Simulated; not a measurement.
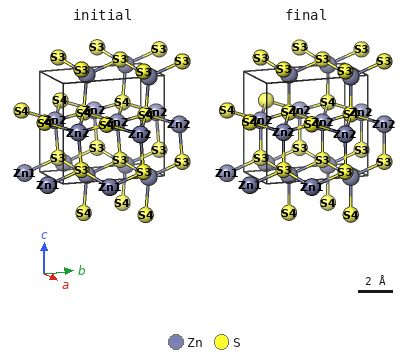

The structure of a crystal of ZnS (built on the CdTe-36 type type) before (left) and after (right) a relaxation, at one scale.

The picture is a ball-and-stick view of the conventional cell (2 times the calculation's cell), seen slightly off an axis. Lengths and directions refer to the drawn axes.

Theory: DFT, PBEsol, plane waves, PAW. Set-up: plane-wave cutoff 420 eV; k-point mesh 6 × 6 × 4; occupations fermi dirac; smearing width 0.03 eV; no spin polarisation; cell and atoms relaxed; force threshold 0.01 eV/Å; at most 120 steps.

> Describe what moved and what it gained.

The largest moves relative to the cell, 0.10 Å, are those of S3 and S4. S3 goes along −b. Largest moves by element: S 0.10 Å, Zn 0.10 Å. Cell: a 3.838 → 3.783 Å (−1.4 %), b 6.562 → 6.551 Å (−0.2 %), c 6.208 → 6.207 Å (0.0 %). Volume −1.6 %. Near-neighbour distances that change, for instance: Zn1–S3 2.339 → 2.319 Å. Bond angles that change, for instance: Zn1–S4–Zn2 104.5° → 109.6°, S3–Zn1–S4 114.4° → 109.7°, S3–Zn1–S4 106.8° → 109.6°. The space group (tolerance 0.01 Å) goes from Cmc2_1 (No. 36) to P6_3mc (No. 186). Over 3 accepted moves (4 points after the start) the energy falls by 6.0 meV per atom. The largest force component goes from 0.11 to 0.001 eV/Å. Pressure: −1.35 GPa at the start and 0.00 GPa at the end. The SCF was repeated once at an unchanged geometry on a basis and grid sized afresh for the cell, which shifted the energy by 0.1 meV per atom at most.

Timing: the PBEsol relaxation behind this (4 atoms in its input) needed 11 s (wall time) on 2 threads of Arm Neoverse V2, with a peak memory of 0.35 GiB. The command was `dft run input.yaml --threads 2 --pin off --max-ram 2211MiB --backend cpu --events-out ev --progress --plain --runs-dir out`. The host was shared with other jobs. The program was a development build.
